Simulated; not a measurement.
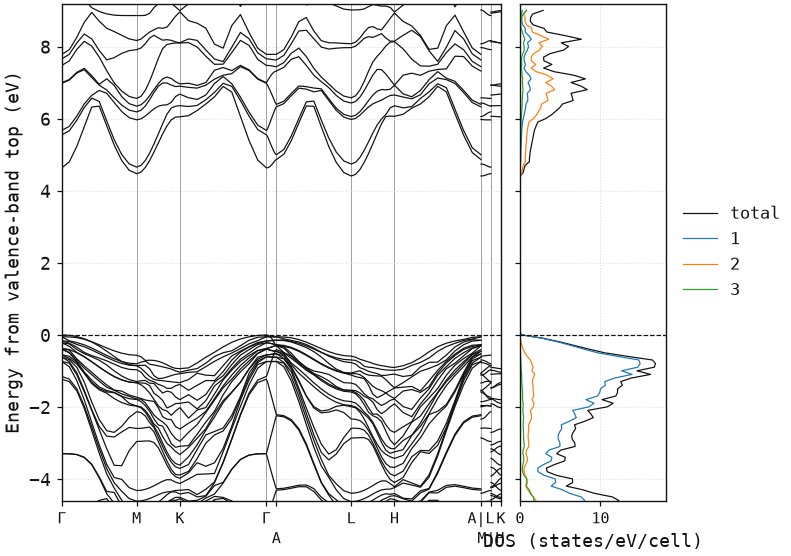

Band structure and density of states. Energies are counted from the top of the valence band. The partial curves are projected on Löwdin-orthogonalised atomic shells.

Calculation on AlN, space group P3m1, 16 atoms in the cell; a = 3.12 Å, b = 3.12 Å, c = 20.22 Å, α = 90.00°, β = 90.00°, γ = 120.00°.

DFT r2SCAN, scalar-relativistic, plane waves, PAW, no spin polarisation, 12×12×2 k mesh, Gaussian smearing of 0.02 eV.

Assign each number in the legend. The candidates: Al 3p, Al 3s, N 2p.

Answer. 1 is N 2p; 2 is Al 3p; 3 is Al 3s.

What does the band structure say about the gap?

Answer. An insulator. The gap along this path is 4.41 eV and indirect, from the valence-band top at Γ to the conduction-band bottom at L; the smallest direct gap is 4.63 eV, at Γ.

The structure is an invented one, so it need not be a known or stable phase.

A run of the r2SCAN single point behind this (16 atoms in its input) took 1.7 min on 4 threads of Arm Neoverse V1, with a peak memory of 1.6 GiB. The host was shared, and the program was a development build.
